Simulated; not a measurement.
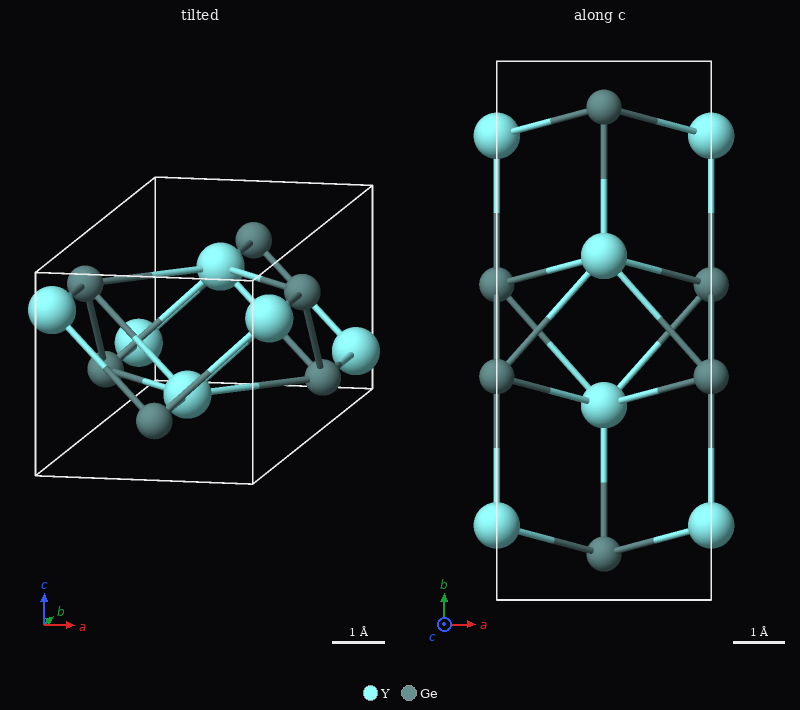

We look at a ball-and-stick model of the crystal slightly off an axis and along the c axis. Thin lines show the conventional unit cell, with boundary atoms drawn in all their periodic places.

YGe, space group Cmcm (No. 63), a = 4.282 Å, b = 10.762 Å, c = 3.978 Å, α = 90.00°, β = 90.00°, γ = 90.00°. It derives from a structure type filled with these elements by a generator (whether the compound takes this form wasn't checked). Earlier steps of the study, as a rule a relaxation of our own, may have changed the cell and positions, so they can lie some per cent off the listed ones. It was run through an electronic-structure code as a DFT input.

This one geometry was computed with an electronic-structure code (DFT, plane waves, PAW) at five levels of theory: PBE with spin-orbit coupling, PBE, PBEsol, r2SCAN and LDA.

> Which level gives the highest pressure at this volume, and what does that say about its equilibrium volume?

Highest: PBE with spin-orbit coupling (0.0 GPa) and PBE (0.0 GPa), which points to the largest equilibrium volume. Lowest, with the smallest volume: LDA (-5.4 GPa). Levels within 0.5 GPa of each other can't be told apart.

> How does the band gap change with the level of theory?

All levels give a metal.

> Collect the results in a table.

| level | cutoff (eV) | k-mesh of the run's cell | gap (eV) | pressure (GPa) |
| --- | --- | --- | --- | --- |
| PBE with spin-orbit coupling | 420 | 10×10×8 | metal | 0.0 |
| PBE | 420 | 10×10×8 | metal | 0.0 |
| PBEsol | 420 | 10×10×8 | metal | -3.2 |
| r2SCAN | 500 | 10×10×8 | metal | -0.6 |
| LDA | 420 | 10×10×8 | metal | -5.4 |

Gaps are taken on the k-mesh, the band path or extra points of each run.

Wall-clock times with 4 atoms in the input: PBEsol single point, 12 s; LDA single point, 12 s; r2SCAN single point, 32 s; PBE single point, 62 s; PBE single point with spin-orbit coupling, 1.8 min. They ran on 2 threads of Arm Neoverse V2. Launch command: `dft run input.yaml --threads 2 --pin off --max-ram 2662MiB --backend cpu --events-out ev --progress --plain --runs-dir out`. The times give a sense of scale, and aren't a controlled comparison. The hosts were shared, and the program was a development build.
